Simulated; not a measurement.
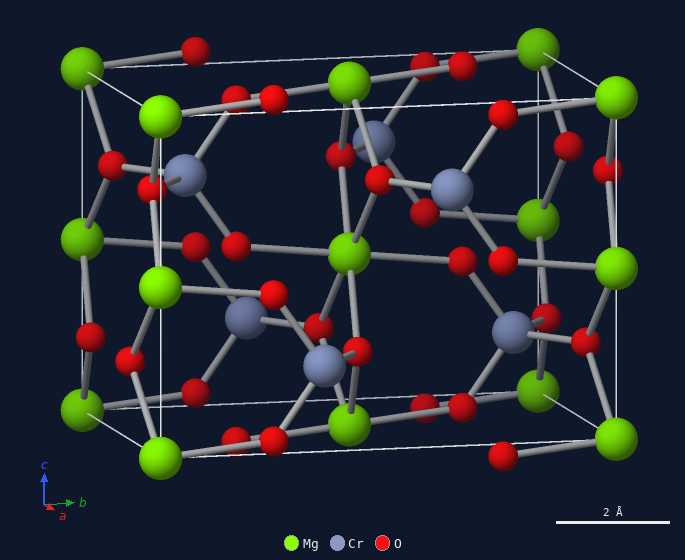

An orthographic ball-and-stick view of the structure, slightly off an axis. The frame is the conventional unit cell; atoms at its boundary are shown with their periodic copies.

Unit-cell dimensions: a = 5.52 Å, b = 8.40 Å, c = 6.17 Å, α = 90.00°, β = 90.00°, γ = 90.00°.

The composition is MgCrO4.

> State the lattice type.

Base-centred orthorhombic.

> How many neighbours does Cr have, and of what kind?

Four O in a tetrahedral arrangement at about 1.6 to 1.7 Å.

> Give the coordination environment of Mg.

Each Mg has six O in an octahedral arrangement at about 2.1 Å.

> Is the bonded network molecular, chain-like, layered or three-dimensional?

The bonds build a three-dimensional framework.

The structure was taken from a structure as deposited in the Crystallography Open Database. The cell was then strained or its atoms displaced on purpose. A calculation with the program used it as input.

Cost: the run behind this (12 atoms in its input) took 12 s of wall time on one thread (processor not recorded). The command was `dft run input.yaml --threads 1 --pin off --max-ram 3072MiB --backend cpu --events-out ev --progress --plain --runs-dir out`. The program was a development build.
